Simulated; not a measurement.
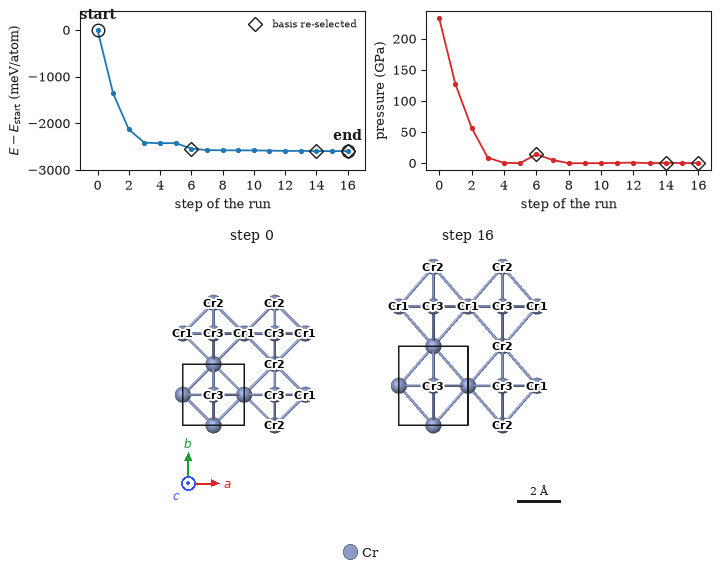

First and last geometry of a relaxation of solid Cr (a generated structure, set up in Pm-3m) (coarse preliminary run), with the history of the run. Style: ball-and-stick. Shown: the cell of the calculation, repeated 2 × 2 × 1 with one cell outlined, along the c axis.

Method: DFT PBE, scalar-relativistic, plane waves, PAW. (plane-wave cutoff 420 eV; k-point mesh 6 × 6 × 6; occupations gaussian; smearing width 0.1 eV; collinear spin; cell and atoms relaxed; force threshold 0.04 eV/Å; at most 70 steps)

### What do the curves and the structures tell?

It converged. After 13 accepted moves (16 points after the start) the energy has fallen by 2595 meV per atom. All forces vanish by symmetry, so only the cell relaxes. The pressure goes from 233.63 to 0.12 GPa. At 3 points the geometry stayed and the basis and grid were re-selected for the new cell (energy shift of 117 meV per atom at most each time). No atom moves by more than 0.005 Å relative to the cell. Cell: a = c 2.909 → 3.280 Å (+12.8 %), b 2.909 → 3.761 Å (+29.3 %). Volume +64.4 %. Some distances before and after: Cr1–Cr2 2.057 → 2.495 Å, Cr1–Cr3 2.057 → 2.319 Å. The space group (tolerance 0.01 Å) goes from Pm-3m (No. 221) to P4/mmm (No. 123). The program noted that the starting moments weren't kept. The run may lie on a higher electronic state than the lowest, so the end point isn't shown to be the ground-state structure.

Time and hardware: the PBE cell relaxation behind this (3 atoms in its input) took 1.7 min of wall time on one thread of Arm Neoverse V2, with a peak memory of 0.38 GiB. Command: `dft run input.yaml --threads 1 --pin off --max-ram 2560MiB --backend cpu --events-out ev --progress --plain --runs-dir out`. The host was shared with other jobs. The program was a development build.
